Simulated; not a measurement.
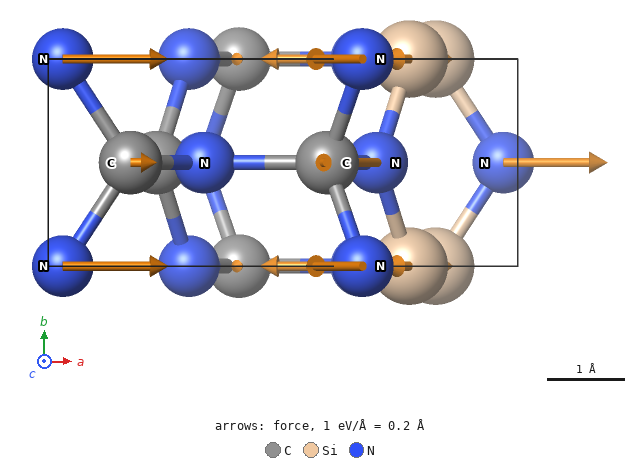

Starting geometry of solid SiC$_{2}$N$_{4}$ (built on the beta-nitride host type) with the computed forces as orange arrows. Style: ball-and-stick. Shown: the cell of the calculation, along the c axis.

The calculation used an electronic-structure code, DFT, PBE, plane waves, PAW. Set-up: plane-wave cutoff 420 eV; k-point mesh 4 × 8 × 4; occupations fermi dirac; smearing width 0.02 eV; no spin polarisation; cell and atoms relaxed; force threshold 0.005 eV/Å.

Is this structure relaxed? If not, where do the atoms go?

It isn't relaxed: the largest force vector, on N atoms, is 6.98 eV/Å. The final displacements follow the starting forces only in part (cosine between the two patterns 0.72). The energy falls by 321 meV per atom in 12 accepted moves (16 points after the start). The largest force component goes from 6.9 to 0.0011 eV/Å. The pressure goes from −16.94 to −0.02 GPa. The line search rejected the trial steps at points 9, 14 of the run, counted from 0. The SCF was repeated twice at an unchanged geometry on a basis and grid sized afresh for the cell, which shifted the energy by 2.7 meV per atom at most. The largest move relative to the cell is that of an N atom, 0.27 Å along [−2 0 −1]. By element the largest moves are N 0.27 Å, C 0.15 Å, Si 0.09 Å. The drawn cell changes as follows: a 7.121 → 6.967 Å (−2.2 %), b 2.720 → 2.595 Å (−4.6 %), c 7.121 → 6.848 Å (−3.8 %), β 120.0° → 120.7°; the volume changes by −10.9 %. Some distances before and after: C–N 1.624 → 1.415 Å, C–N 1.619 → 1.440 Å, C–N 1.619 → 1.475 Å, C–N 1.624 → 1.493 Å. Bond angles that change, for instance: N–Si–N 106.8° → 94.5°, N–C–N 106.8° → 118.9°, N–Si–N 113.6° → 101.8°. The space group stays Pm (No. 6).

The PBE relaxation behind this (14 atoms in its input) took 41 s of wall time on one NVIDIA H100 GPU, with 2 threads of AMD EPYC 7R13 (Zen 3). The machine was shared, and the program was a development build.
